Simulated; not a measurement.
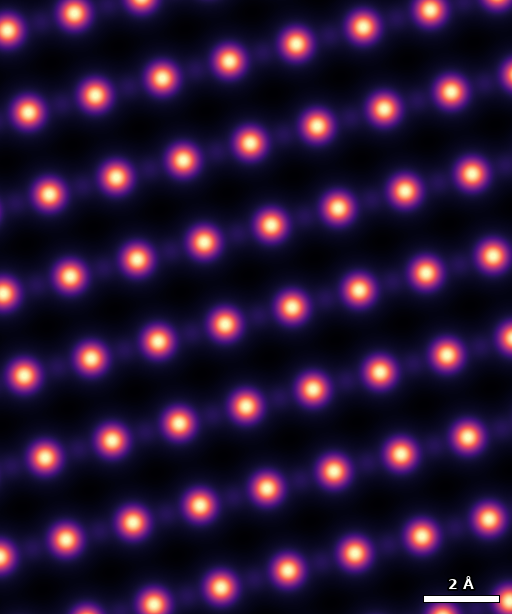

Z-contrast image of BaO (Pm-3m, No. 221). Simulation: incoherent imaging, intensity Z^1.7 per atom, probe width 0.50 Å, thin sample. The probe carries 25 % of its weight in a tail 2.5 times as wide. The display is stretched by a gamma of 0.65; percentages refer to the linear signal. Model: a calculation's starting geometry; the starting structure was generated, so it need not be a known form of this composition.

```cif
data_structure
_symmetry_space_group_name_H-M 'Pm-3m'
_symmetry_Int_Tables_number 221
_cell_length_a 3.2739
_cell_length_b 3.2739
_cell_length_c 3.2739
_cell_angle_alpha 90.000
_cell_angle_beta 90.000
_cell_angle_gamma 90.000
_cell_volume 35.09
loop_
_atom_site_label
_atom_site_type_symbol
_atom_site_symmetry_multiplicity
_atom_site_Wyckoff_symbol
_atom_site_fract_x
_atom_site_fract_y
_atom_site_fract_z
_atom_site_occupancy
Ba1 Ba 1 a 0.00000 0.00000 0.00000 1
O1 O 1 b 0.50000 0.50000 0.50000 1
```

Which beam direction gives this image, [111], [221], [211] or [210]? (Directions equivalent by symmetry count as one.)

[211]. The projected cells are 2.67 × 2.67 Å, 120° for [111]; 1.54 × 2.44 Å, 108° for [221]; 1.89 × 2.31 Å, 90° for [211]; 1.46 × 3.27 Å, 90° for [210], and the image repeats as the [211] one does.

The PBEsol single point behind this (2 atoms in its input) took 1.1 s of wall time on 4 threads (processor not recorded). The program was a development build.
